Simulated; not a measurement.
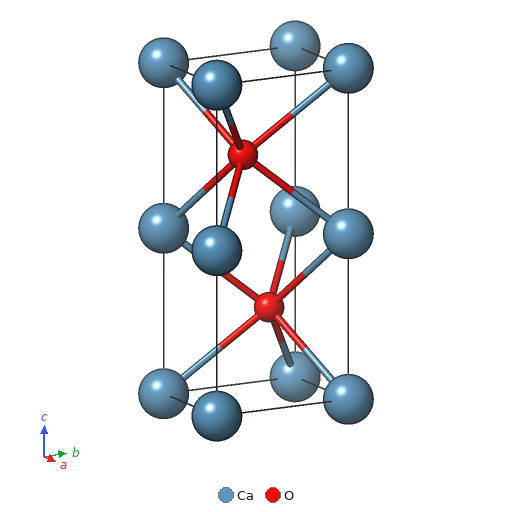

System: CaO, space group P6_3/mmc (No. 194) (cell built by us, not taken from a database). The picture shows the conventional cell.

Starting cell:
```cif
data_structure
_symmetry_space_group_name_H-M 'P 1'
_symmetry_Int_Tables_number 1
_cell_length_a 3.3007
_cell_length_b 3.3007
_cell_length_c 5.7880
_cell_angle_alpha 90.000
_cell_angle_beta 90.000
_cell_angle_gamma 120.000
_cell_volume 54.61
loop_
_atom_site_label
_atom_site_type_symbol
_atom_site_fract_x
_atom_site_fract_y
_atom_site_fract_z
_atom_site_occupancy
Ca1 Ca 0.00000 0.00000 0.00000 1
Ca2 Ca 0.00000 0.00000 0.50000 1
O1 O 0.33333 0.66667 0.25000 1
O2 O 0.66667 0.33333 0.75000 1
```

Computed with an electronic-structure code: perturbation theory at the zone centre of a relaxed insulator, optical modes (intensities summed over a level), dielectric tensors and Born charges, a negative frequency is imaginary, spin-unpolarised plane waves. Level: PBEsol.

```tsv
setting	value
periodic directions	3
potentials	PAW
wave cutoff	420 eV
k mesh	9×9×4
```

What does the calculation give for the infrared spectrum of the zone-centre phonons?

The strongest infrared line is at 253.1 cm⁻¹, followed by 265.4 (55 % of it).

```csv
frequency (cm⁻¹),degeneracy,infrared ((debye/Å)²/amu)
82.8,2,0
253.1,2,44.4
265.4,1,24.3
282.1,2,0
398.1,1,0
471.2,1,0
```

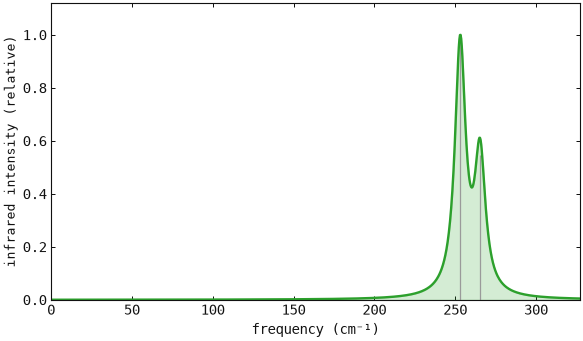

Lines are broadened by Lorentzians of 8 cm⁻¹ full width; the spectrum is scaled to its strongest line. These are zero-field (TO) frequencies; inactive modes don't show.

Cost: the PBEsol phonon run behind this took 65 s (wall time) on 2 threads of Arm Neoverse V1, with a peak memory of 0.66 GiB. Command: `dft run input.yaml --threads 2 --pin off --max-ram 2211MiB --backend cpu --events-out ev --progress --plain --runs-dir out`. The host was shared, and the program was a development build.
